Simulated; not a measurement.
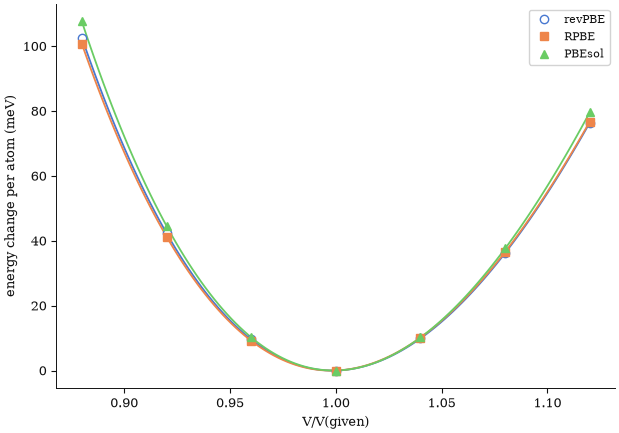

The plot gives the computed energy change per atom against V/V(given), with one curve for each functional, for Ta (space group Fd-3m).

Method: plane-wave DFT, scalar-relativistic PAW made under PBE with cores redone for the functional, no dispersion; the given relaxed cell is scaled uniformly, energy at zero smearing counts from the unscaled cell, pressure at the given Fermi-Dirac smearing is positive in compression. All runs: no spin polarisation.

- wave cutoff: 420 eV
- smearing width: 0.1 eV
- k mesh: 10×10×10

V(given) differs: revPBE 29.01 Å³/atom, RPBE 29.25 Å³/atom, PBEsol 27.06 Å³/atom.

Timing: 21 timed runs behind this (inputs of 2 atoms) took 0.88 to 1.7 s of wall time each (median 1 s), on 2 threads of Arm Neoverse V2 (where recorded). Some hosts were shared, so the times are rough. The program was a development build.
